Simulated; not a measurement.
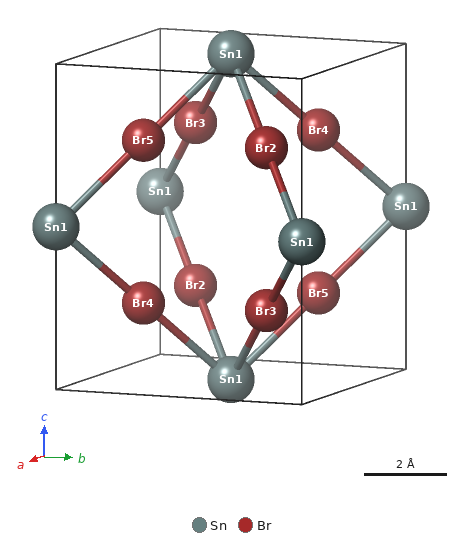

Fig. 1: The input geometry (ball-and-stick view of the cell 2 times as large as that of the calculation, set on its symmetry axes, seen slightly off an axis; atoms are numbered from 1 in the order of the input). An atom can appear more than once, as a periodic image.

# Geometry relaxation, with input and output: SnBr4

- system: SnBr4 (5 atoms in the cell)
- method: DFT PBE, scalar-relativistic, plane waves, PAW, no spin polarisation

The structure was made by a generator, so it may or may not be a known phase. Figures and captions count atoms from 1; the log counts them from 0 in places.

### Input file
```yaml
crystal:
  lattice:
    - [-3.2848271614, 3.2848271614, 4.04881093]
    - [3.2848271614, -3.2848271614, 4.04881093]
    - [3.2848271614, 3.2848271614, -4.04881093]
  atoms:
    - { symbol: Sn, position: [0.5, 0.5, 0.0] }
    - { symbol: Br, position: [0.5, 0.5, 0.5] }
    - { symbol: Br, position: [0.0, 0.0, 0.5] }
    - { symbol: Br, position: [0.5, 0.0, 0.0] }
    - { symbol: Br, position: [0.0, 0.5, 0.0] }
basis:
  ecutwfc: 420
kpoints:
  mp_grid: { grid: [8, 8, 8] }
hamiltonian:
  xc: pbe
scf:
  occupations: { method: gaussian, width: 0.1 }
output:
  forces: true
  stress: true
  eigenvalues: true
  write_density: true
  write_potential: true
  elf: true
  volumetric_format: npy
relax:
  adjacent_minimum: "off"
  f_tol: 0.01
  max_steps: 80
  cell: { stress_tol: 0.05 }
```

Launch command:
```bash
dft run input.yaml --threads 1 --pin off --max-ram 2560MiB --backend cpu --events-out ev --progress --plain --runs-dir out
```

### The program's output
```
Engine: dft, x86_64-unknown-linux-gnu
Pseudopotentials: kind: paw
Pseudopotential: Sn, paw, valence charge 14, recommended cutoff 420 eV (normal), Sn.paw
Pseudopotential: Br, paw, valence charge 7, recommended cutoff 420 eV (normal), Br.paw
Functional definition: PBE
  parameter kappa = 0.804
  parameter beta = 0.06672455060314922
  exchange = pbe_x(kappa = kappa, mu = beta*pi^2/3)
  correlation = pbe_c(beta = beta)
Crystal: 5 atoms, lattice volume = 174.748 Å³
Basis set: ecut = 420 eV, 3413 PW (Γ), exchange–correlation on 90×90×90 points (8 copies of the dense FFT grid, shifted against one another)
Bands: 26, of which v1, the nominal top of the filled ones, is band 21 counted from 1 (20 counted from 0)
Symmetry: 16 space group operations
Space group: I4/mmm (ITA 139), of the structure as read, at distance tolerance 5.6e-5 Å
k-points: 59 of 512
Non-local potential: Sn, projectors of the file, l = 0: 2, l = 1: 2, l = 2: 2, l = 3: 2
Non-local potential: Br, projectors of the file, l = 0: 2, l = 1: 2, l = 2: 2
PAW form: soft (Blöchl's): semilocal exchange-correlation on the pseudo side does not see the compensation charge
PAW one-centre angular grid: Sn, 590 points (default); XC on 64 Gauss nodes
PAW one-centre angular grid: Br, 110 points (default); XC on 64 Gauss nodes
Initial density: superposition of atomic densities (neutral atoms: chi_scale 0, normalization atom), corrected by the library's trained network
Initial wavefunctions: pseudopotential atomic-orbital guess
Functional: x = pbe(κ = 0.804, μ = 0.2195149727645171), c = pbe(β = 0.06672455060314922)
SCF iter   1: F=—  HF=-17157.847312 eV  |F-HF|=—  |Δ(HF+E_count)|=         —  Δρ=2.46e-3  dr2=1.64e-2  ethr=1.77e-3  ⟨swp⟩=8.4  Hψ=8287  notcnv=0
preconditioner: auto → LDOS  [metal: Δε(μ)=0.009 eV  Ē_g=8.807 eV  σ=0.100 eV  W_gap=0.05  n_scr=26 (ndim 8)  ℏωp=15.9 eV  f_vac=0.114  D(μ)=4.97/eV (n_scr^D=26)  β→1.0]
SCF iter   2: F=—  HF=-17157.842022 eV  |F-HF|=—  |Δ(HF+E_count)|=   5.29e-3  Δρ=1.44e-3  dr2=4.29e-3  ethr=3.90e-5  ⟨swp⟩=2.1  Hψ=3537  notcnv=0  defer=5
SCF iter   3: F=—  HF=-17157.840418 eV  |F-HF|=—  |Δ(HF+E_count)|=   1.60e-3  Δρ=1.99e-4  dr2=1.01e-4  ethr=1.02e-5  ⟨swp⟩=2.1  Hψ=2689  notcnv=0  defer=5
SCF iter   4: F=—  HF=-17157.840373 eV  |F-HF|=—  |Δ(HF+E_count)|=   4.51e-5  Δρ=4.60e-5  dr2=3.12e-6  ethr=2.39e-7  ⟨swp⟩=2.9  Hψ=2802  notcnv=0  defer=5
SCF iter   5: F=—  HF=-17157.840428 eV  |F-HF|=—  |Δ(HF+E_count)|=   5.46e-5  Δρ=9.53e-6  dr2=1.27e-7  ethr=7.44e-9  ⟨swp⟩=2.2  Hψ=2611  notcnv=0  defer=4
SCF iter   6: F=-17157.840428 eV  HF=-17157.840428 eV  |F-HF|=5.68e-9  |Δ(HF+E_count)|=   2.16e-7  Δρ=2.05e-6  dr2=5.73e-9  ethr=2.38e-10  ⟨swp⟩=12.4  Hψ=12607  notcnv=0
SCF 1 converged in 6 iterations: F = -17157.840428 eV  dr2 = 5.73e-9
  greatest PAW one-centre occupation: 0.992 electrons in one spin orbital (limit 2), on the Sn atom at site 0 (counted from 0), in its partial waves of l = 2
relax step   1: F+E_penalty+E_count = -17157.84042776 eV  Δ(F+E_penalty+E_count) = +0.000e0 eV  max|allowed force component| = 4.165e-29 eV/Å  Δτ_max = 0.0000 Å  P = +0.016 GPa  Ω = 174.748 Å³  (6 SCF iters, dr2 threshold 1.00e-7 eV, accepted)
Initial density: handed on by an earlier stage of this run
Initial wavefunctions: pseudopotential atomic-orbital guess (no wavefunctions were taken with the density)
iter 1 solved again at ethr=2.70e-7 eV; its pass at ethr=3.10e-3 eV (dr2=1.13e-4 eV) is discarded
SCF iter   1: F=—  HF=-17157.840371 eV  |F-HF|=—  |Δ(HF+E_count)|=         —  Δρ=1.96e-6  dr2=6.41e-9  ethr=2.70e-7  ⟨swp⟩=4.5  Hψ=13411  notcnv=0
eigensolver tolerance schedule: the retry pair's looser diagonalisation over-reported the residual by 17664.07 of it (diagonalisation noise at an unbounded share of the residual, at the tolerance the schedule requests for it); recorded, not acted on — ethr = c·dr2/N_el stays at c = 1.0e-1
preconditioner: auto → LDOS  [metal: Δε(μ)=0.003 eV  Ē_g=8.854 eV  σ=0.100 eV  W_gap=0.02  n_scr=26 (ndim 8)  ℏωp=15.9 eV  f_vac=0.114  D(μ)=5.01/eV (n_scr^D=42)  β→1.0]
SCF iter   2: F=—  HF=-17157.840428 eV  |F-HF|=—  |Δ(HF+E_count)|=   5.70e-5  Δρ=7.82e-7  dr2=7.22e-10  ethr=1.53e-11  ⟨swp⟩=3.6  Hψ=3826  notcnv=0
SCF iter   3: F=—  HF=-17157.840428 eV  |F-HF|=—  |Δ(HF+E_count)|=  4.69e-10  Δρ=2.10e-7  dr2=8.19e-11  ethr=1.72e-12  ⟨swp⟩=2.0  Hψ=2769  notcnv=0
SCF iter   4: F=-17157.840428 eV  HF=-17157.840428 eV  |F-HF|=7.28e-12  |Δ(HF+E_count)|=  2.55e-11  Δρ=3.32e-8  dr2=1.29e-12  ethr=1.00e-12  ⟨swp⟩=9.8  Hψ=9896  notcnv=0
SCF 2 converged in 4 iterations: F = -17157.840428 eV  dr2 = 1.29e-12
relax step   2: F+E_penalty+E_count = -17157.84042777 eV  Δ(F+E_penalty+E_count) = -1.211e-9 eV  max|allowed force component| = 4.544e-29 eV/Å  Δτ_max = 0.0000 Å  P = +0.016 GPa  Ω = 174.748 Å³  stress off target by 2.68e-2 GPa  SCF on the basis re-selected at this cell (its energy is not comparable with the rows above)  (4 SCF iters)
```

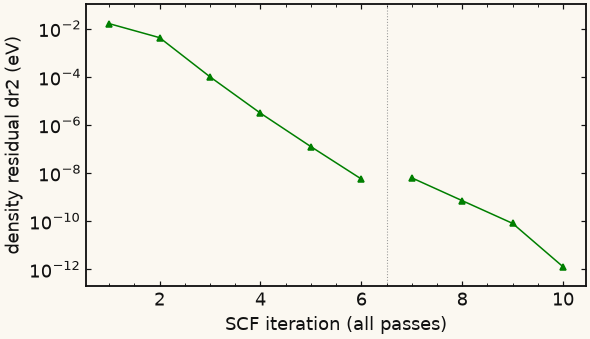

Fig. 2: Convergence of the self-consistent field: density residual dr2 against the SCF iteration. The dotted lines part the SCF passes of the relaxation: geometry steps, rejected trials and re-solves on a re-selected basis. The passes take 6 and 4 iterations.

```
basis re-selected at this cell: Δ(F+E_penalty+E_count) = -1.211e-9 eV, ΔP = -0.000 GPa vs the last step (what re-selecting the basis moved, of the pressure what is left beyond the Pulay correction that the steps carried, after the strain that the cell walked since its last selection, with what the two solves' SCF thresholds leave and, on support functions, any second-order correction that the steps lacked; it is no measure of the basis error at this ecutwfc). This SCF's stress stands 2.68e-2 GPa from its target on what of the cell is left free (relax.cell.stress_tol is 5.00e-2 GPa) and its largest allowed force component is 4.54e-29 eV/Å (relax.f_tol is 1.00e-2 eV/Å): within both
SCF converged after 4 iterations
Free energy (F): -17157.840428 eV
Harris-Foulkes:  -17157.840428 eV  (|F-HF|=7.28e-12)
Internal energy: -17157.815366 eV  (E = F + TS)
E sigma→0 (E₀):  -17157.827897 eV
Entropy (-TS):   -0.025062 eV (-5.012 meV/atom)
Fermi energy:    2.483152 eV
--- Per-component energies (eV) ---
  E_band       = -270.875529
  E_kinetic    = 710.958156
  E_local      = -2418.751008  (includes V_loc(G=0)·N_el)
  E_nonlocal   = 247.485390
  E_hartree    = 1043.412803
  E_xc         = -1435.321432
  E_vxc        = -503.023246  (∫ρ·V_xc dr)
  E_paw        = -13118.711829  (= ΣΔE_a)
  E_vpaw       = -394.370431  (= ΣTr[D̂ρ^β])
  E_aug_tail   = -0.000001  (compensation charges beyond the density's cutoff)
  E_ewald      = -2186.887445
  E_smearing   = -0.025062  (= −TS)
  E_closure    = 0.000000  (closes the sum)
  Σ components = -17157.840428   (vs F -17157.840428, Δ=0.00e0)
--- Forces (eV/Å), atoms counted from 1 ---
  atom   1  Sn     0.00000000     0.00000000    -0.00000000
  atom   2  Br     0.00000000     0.00000000     0.00000000
  atom   3  Br     0.00000000     0.00000000     0.00000000
  atom   4  Br     0.00000000    -0.00000000     0.00000000
  atom   5  Br     0.00000000    -0.00000000     0.00000000
  max |Σ_I F_I| component: 7.42e-29 eV/Å
--- Stress (GPa, compression-positive) ---
        0.026809      -0.000000      -0.000000
       -0.000000       0.026809      -0.000000
        0.000000      -0.000000      -0.005364
  P = ⅓ Tr σ = 0.0161 GPa (0.161 kbar)
--- Band table (eV; the first three rows and the last of 59) ---
  k-point 0: bands = ["-18.5825", "-18.5798", "-18.5779", "-18.5779", "-18.5655", "-12.1077", "-11.2586", "-11.2586", "-10.7929", "-2.7168", "-2.1034", "-1.2693", "-1.2693", "-0.8406", "0.1498", "0.1498", "0.6868", "1.7509", "2.3875", "2.3875", "2.9003", "3.0966", "7.7297", "7.7859", "7.7859", "7.9396"]
  k-point 1: bands = ["-18.5824", "-18.5798", "-18.5780", "-18.5774", "-18.5655", "-12.0618", "-11.2720", "-11.2646", "-10.8463", "-2.9922", "-1.9536", "-1.2293", "-0.8575", "-0.7141", "0.1646", "0.1921", "0.7405", "1.6824", "2.2207", "2.2281", "2.7237", "2.9083", "7.2422", "7.6639", "7.9933", "8.1339"]
  k-point 2: bands = ["-18.5820", "-18.5798", "-18.5780", "-18.5762", "-18.5655", "-11.9293", "-11.3038", "-11.2789", "-10.9973", "-3.4033", "-1.5259", "-1.1307", "-0.3479", "-0.1508", "0.2357", "0.3880", "0.8943", "1.4417", "1.7979", "1.8829", "2.2755", "2.3993", "6.2180", "7.4933", "7.5953", "8.5061"]
  k-point 58: bands = ["-18.5805", "-18.5799", "-18.5746", "-18.5746", "-18.5655", "-11.9106", "-11.4068", "-11.4068", "-10.7120", "-4.8289", "-1.0894", "-0.6874", "-0.3993", "-0.3993", "0.8227", "1.3430", "1.3430", "2.5507", "2.5507", "2.5930", "2.7852", "3.0167", "4.3250", "4.3403", "4.3403", "10.1780"]
--- Relaxed structure (1 steps of the walk, 1 accepted, 1 SCFs on fresh bases) ---
  F+E_penalty+E_count = -17157.84042777 eV   max|allowed force component| = 4.544e-29 eV/Å   (the final SCF, on the basis selected at the relaxed cell)
  cell:  # Å, volume = 174.7481 Å³
    - [-3.2848271614, 3.2848271614, 4.04881093]
    - [3.2848271614, -3.2848271614, 4.04881093]
    - [3.2848271614, 3.2848271614, -4.04881093]
  atoms:
    - { symbol: Sn, position: [0.49999999999999994, 0.49999999999999994, 0.0] }
    - { symbol: Br, position: [0.49999999999999994, 0.49999999999999994, 0.49999999999999994] }
    - { symbol: Br, position: [0.0, 0.0, 0.49999999999999994] }
    - { symbol: Br, position: [0.49999999999999994, 0.0, 0.0] }
    - { symbol: Br, position: [0.0, 0.49999999999999994, 0.0] }
```

### Trajectory as extended XYZ (Å, eV, eV/Å), 2 frames, from step=1 to step=2
```
5
Lattice="-3.2848 3.2848 4.0488 3.2848 -3.2848 4.0488 3.2848 3.2848 -4.0488" Properties=species:S:1:pos:R:3:forces:R:3 step=1 energy=-17157.84043 pressure_GPa=0.02
Sn    0.0000    0.0000    4.0488    0.0000   0.0000   0.0000
Br    1.6424    1.6424    2.0244    0.0000   0.0000   0.0000
Br    1.6424    1.6424   -2.0244    0.0000   0.0000   0.0000
Br   -1.6424    1.6424    2.0244    0.0000   0.0000   0.0000
Br    1.6424   -1.6424    2.0244    0.0000   0.0000   0.0000
5
Lattice="-3.2848 3.2848 4.0488 3.2848 -3.2848 4.0488 3.2848 3.2848 -4.0488" Properties=species:S:1:pos:R:3:forces:R:3 step=2 energy=-17157.84043 pressure_GPa=0.02
Sn    0.0000    0.0000    4.0488    0.0000   0.0000   0.0000
Br    1.6424    1.6424    2.0244    0.0000   0.0000   0.0000
Br    1.6424    1.6424   -2.0244    0.0000   0.0000   0.0000
Br   -1.6424    1.6424    2.0244    0.0000   0.0000   0.0000
Br    1.6424   -1.6424    2.0244    0.0000   0.0000   0.0000
```

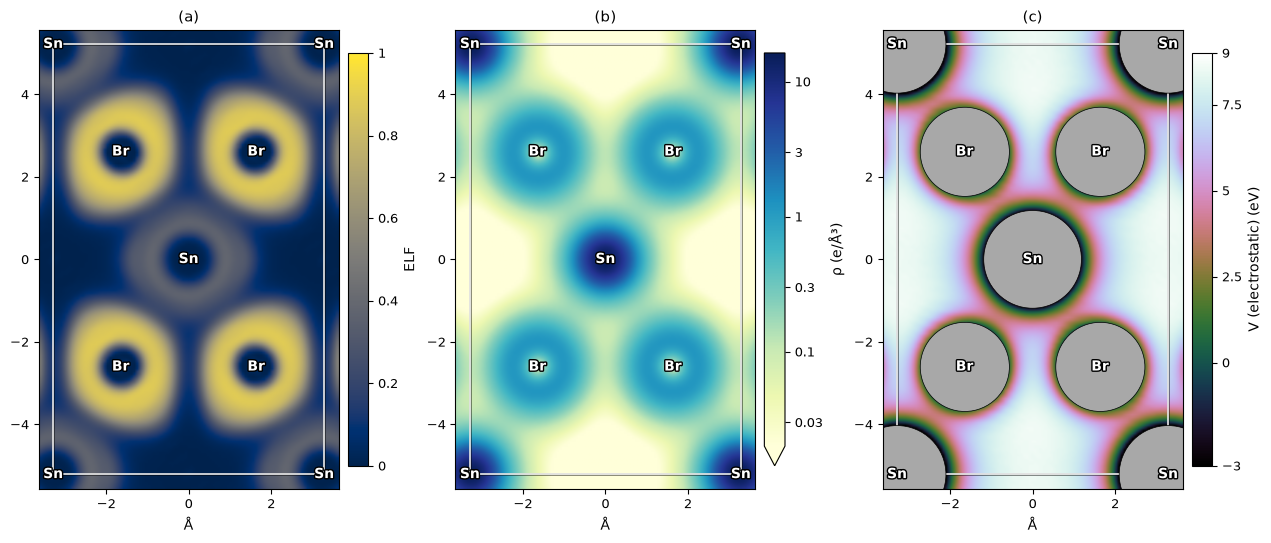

Fig. 3: (a) electron localisation function; (b) valence charge density (pseudo); (c) electrostatic potential energy of an electron on the (011̄) plane of the conventional cell. Grey discs, where drawn, cover atomic cores. The section cuts through Sn and Br sites. Sn–Br (3.08 Å): ρ is about 0.18 e/Å³ halfway; the ELF peaks at about 0.85 in the valence shell of Br, 0.8 Å from its nucleus, and drops to about 0.25 between the two atoms; a polar contact without a shared pair, in a metal. Away from the nuclei the density in this plane falls to 0.003 e/Å³ at its lowest. Outside the cores the potential energy rises away from the atoms and is highest about 2.2 Å from the nearest atoms; outside the discs it spans about 11 eV, and its zero is arbitrary. Core electrons are frozen (PAW), so the fields are smoothed inside the atomic spheres.

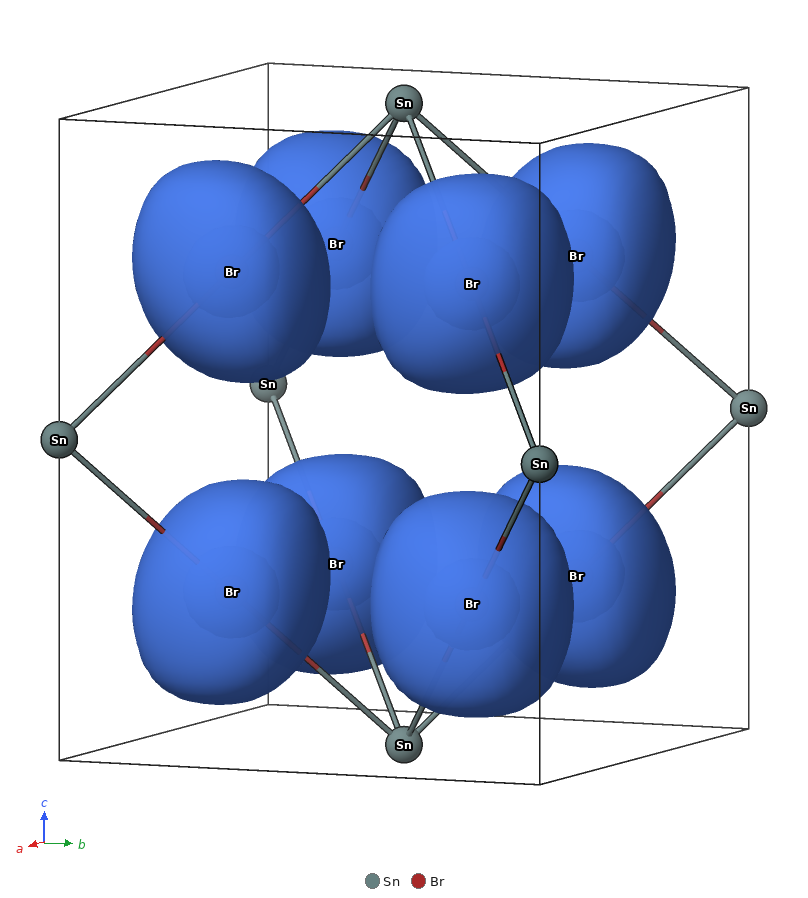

Fig. 4: Isosurface of the electron localisation function at 0.65 (blue), seen slightly off an axis. Core shells and regions of very low density are left out. Sticks mark near contacts. The outline is the cell set on symmetry axes. Profiles from the grid: Sn–Br (3.08 Å): the ELF peaks at about 0.85 in the valence shell of Br, 0.8 Å from its nucleus, and drops to about 0.20 between the two atoms; no shared pair; the contact is polar.

### Summary

```json
{"quantity": "outcome", "value": "converged"}
{"quantity": "space group (tolerance 0.01 Å)", "value": "I4/mmm (139)"}
{"quantity": "electrons treated", "value": "42"}
{"quantity": "free energy", "value": "−17157.8404 eV"}
{"quantity": "Fermi energy", "value": "2.483 eV"}
{"quantity": "gap on the k-point mesh", "value": "none (metallic)"}
{"quantity": "pressure", "value": "0.02 GPa"}
{"quantity": "final volume", "value": "174.75 Å³"}
{"quantity": "largest force (length of the vector) at the end", "value": "under 0.001 eV/Å"}
{"quantity": "final cell", "value": "a = 6.162 Å, b = 6.162 Å, c = 6.162 Å, α = 115.58°, β = 115.58°, γ = 97.85°"}
{"quantity": "hardware", "value": "1 thread of INTEL XEON PLATINUM @ 2.10GHz (Emerald Rapids), 24 GiB of memory available, shared host"}
{"quantity": "wall time", "value": "20 s"}
{"quantity": "peak memory", "value": "0.59 GiB"}
```
